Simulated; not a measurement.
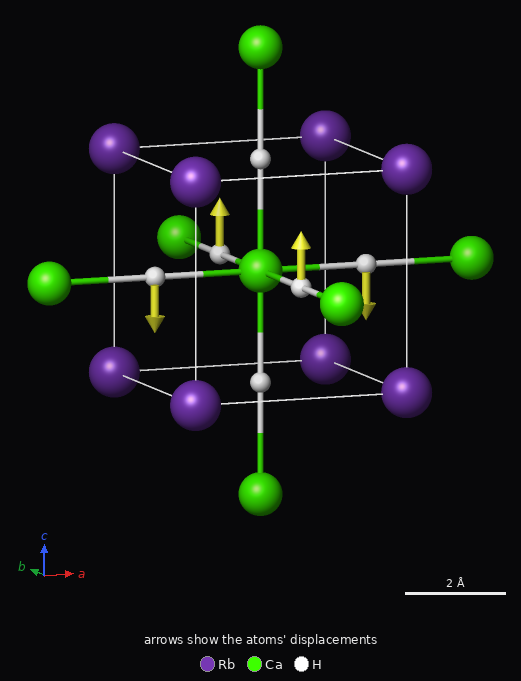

Lattice vibrations of solid RbCaH₃ (a generated structure), space group Pm-3m (No. 221), at the zone centre. The optical levels lie at 98 (×3), 386 (×3), 446 (×3), 1069 (×3) cm⁻¹. One mode is drawn. Displacements are drawn as yellow arrows; their common scale and sign are arbitrary. A ball-and-stick model of the cell of the calculation, seen slightly off an axis. Only the shorter bonds are drawn.

Theory: DFT PBE, scalar-relativistic, plane waves, PAW. Settings: plane-wave cutoff 420 eV; k-point mesh 6 × 6 × 6; occupations fixed; no spin polarisation.

Frequencies are those without the non-analytic (LO–TO) term.

Which of these frequencies is the drawn mode's?

Answer. The level at 386 cm⁻¹. This is the T₂u mode (triply degenerate; one member of the set is drawn), optical level 2 of 4, counted from below, silent by symmetry (neither infrared- nor Raman-active). The Rb and Ca atoms stay at rest; atoms of one kind move against one another, with no net shift of their sublattice.

Cost: the PBE phonon run behind this took 3.5 min on one thread of Arm Neoverse V1, with a peak memory of 0.78 GiB. Launch command: `dft run input.yaml --threads 1 --pin off --max-ram 2560MiB --backend cpu --events-out ev --progress --plain --runs-dir out`. The host was shared with other jobs. The program was a development build.
